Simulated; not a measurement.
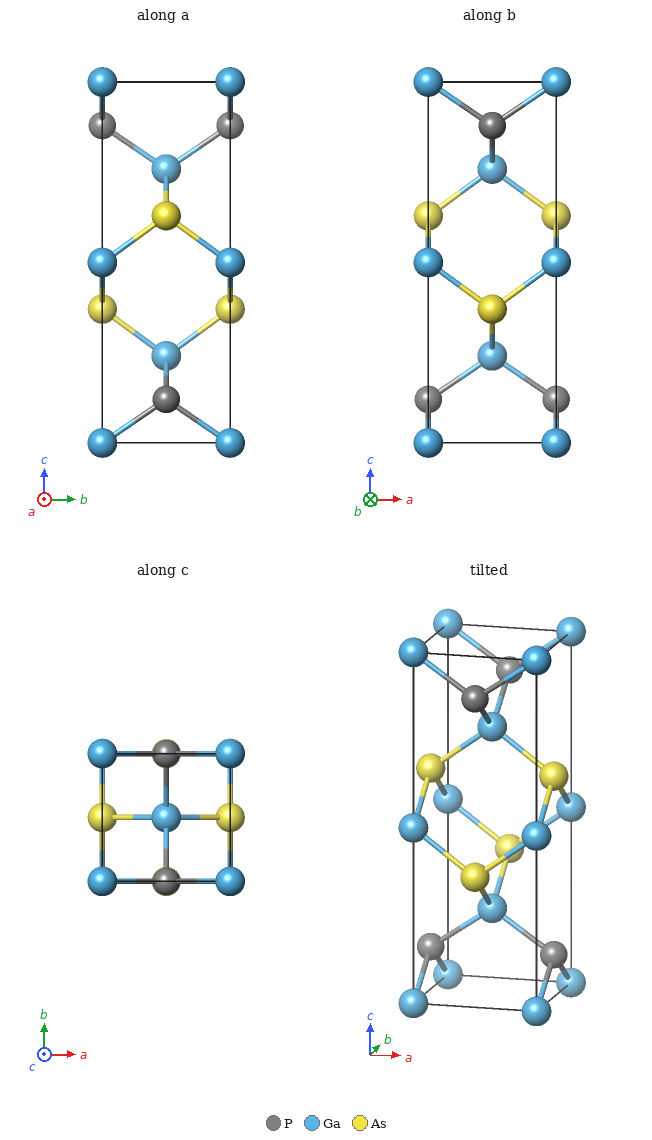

Drawn in the ball-and-stick manner and seen along the a axis, along the b axis, along the c axis and slightly off an axis. The frame is the conventional unit cell; atoms at its boundary are shown with their periodic copies.

Lattice parameters: a = 3.9321 Å, b = 3.9321 Å, c = 11.1039 Å, α = 90.000°, β = 90.000°, γ = 90.000°.

Question: Convert the drawing into a CIF in P1 with every atom of the cell, with free fractional coordinates to two decimals.

Answer:
```cif
data_structure
_symmetry_space_group_name_H-M 'P 1'
_symmetry_Int_Tables_number 1
_cell_length_a 3.9321
_cell_length_b 3.9321
_cell_length_c 11.1039
_cell_angle_alpha 90.000
_cell_angle_beta 90.000
_cell_angle_gamma 90.000
_cell_volume 171.68
loop_
_atom_site_label
_atom_site_type_symbol
_atom_site_fract_x
_atom_site_fract_y
_atom_site_fract_z
_atom_site_occupancy
P1 P 0.00 0.50 0.12 1
Ga1 Ga 0.00 0.00 0.00 1
P2 P 0.50 0.00 0.88 1
Ga2 Ga 0.50 0.50 0.76 1
As1 As 0.00 0.50 0.63 1
Ga3 Ga 0.00 0.00 0.50 1
As2 As 0.50 0.00 0.37 1
Ga4 Ga 0.50 0.50 0.24 1
```

The initial geometry was a structure type filled with these elements by a generator (whether the compound takes this form wasn't checked). Earlier steps of the study may have refined or changed the cell and positions. It went into a calculation with the program.
